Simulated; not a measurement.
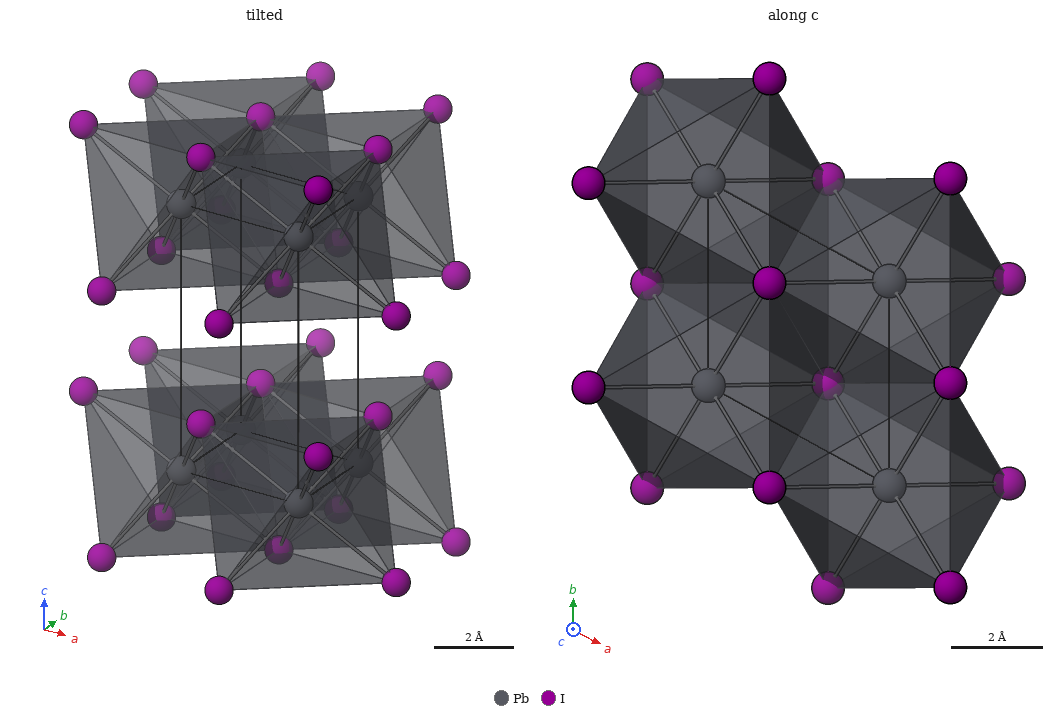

A polyhedral rendering, viewed slightly off an axis and along the c axis. The wireframe shows the unit cell. A few atoms beyond the faces are included.

PbI$_{2}$, a = 4.564 Å, b = 4.515 Å, c = 7.048 Å, α = 90.00°, β = 90.00°, γ = 118.92°. Strictly the space group is P-1 (No. 2, within 0.01 Å). It is a distorted form of a primitive hexagonal structure, space group P-3m1 (No. 164) within 0.25 Å: cadmium iodide (CdI₂, 1T) type. Starting structure: a structure type filled with these elements by a generator (whether the compound takes this form wasn't checked). The cell was then strained or its atoms displaced on purpose. A calculation with the program used it as input.

This one geometry was computed with an electronic-structure code (DFT, plane waves, PAW) at three levels of theory: PBE, r2SCAN and HSE06.

How does the band gap change with the level of theory?

Answer. PBE: a gap of 2.22 eV, direct; r2SCAN: a gap of 2.61 eV, direct; HSE06: a gap of 2.92 eV, direct.

Collect the results in a table.

Answer.
| level | cutoff (eV) | k-mesh of the run's cell | gap (eV) | pressure (GPa) |
| --- | --- | --- | --- | --- |
| PBE | 420 | 6×6×4 | 2.22 | 1.3 |
| r2SCAN | 500 | 6×6×4 | 2.61 | 0.7 |
| HSE06 | 420 | 6×6×4 | 2.92 | 0.7 |

Gaps are taken on the k-mesh or band path of each run.

Wall time of the runs with 3 atoms in the input: PBE single point, 4.1 s; r2SCAN single point, 8.8 s; HSE06 single point, 5.3 min. They ran on 4 threads of Arm Neoverse V2. Launch command: `dft run input.yaml --threads 4 --pin off --max-ram 4608MiB --backend cpu --events-out ev --progress --plain --runs-dir out`. The times give a sense of scale, and aren't a controlled comparison. The hosts were shared, and the program was a development build.
